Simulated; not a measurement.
**Run report: K2ThMo3O12, field-gradient calculation (part 3 of 3)**

K2ThMo3O12 (C2/c, 36 atoms in the cell); DFT, PBE, plane waves, PAW, no spin polarisation; cutoff 420 eV, 2×2×4 k-mesh, cold smearing of 0.001 eV.

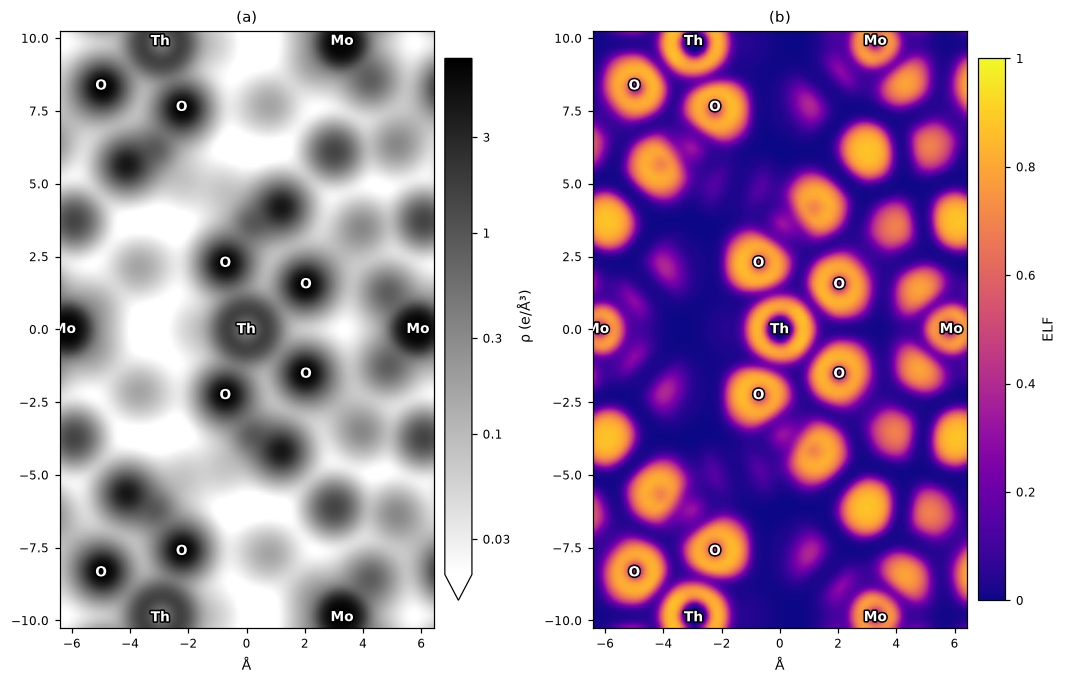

Figure 1. (a) valence pseudo-density; (b) electron localisation function on the (101) plane of the conventional cell. The plane passes through Th, Mo and O nuclei. Th–O (2.39 Å): ρ is about 0.54 e/Å³ halfway, with its minimum of 0.47 e/Å³ about 1.3 Å from Th; the ELF is about 0.30 at the midpoint. Away from the nuclei the density in this plane falls to 0.007 e/Å³ at its lowest. The strong features right at Th and Mo lie inside the PAW spheres (semicore, d or f shells) and say nothing about bonding.

Cost: the run behind this (36 atoms in its input) needed 71 s on one thread (processor not recorded). The program was a development build.
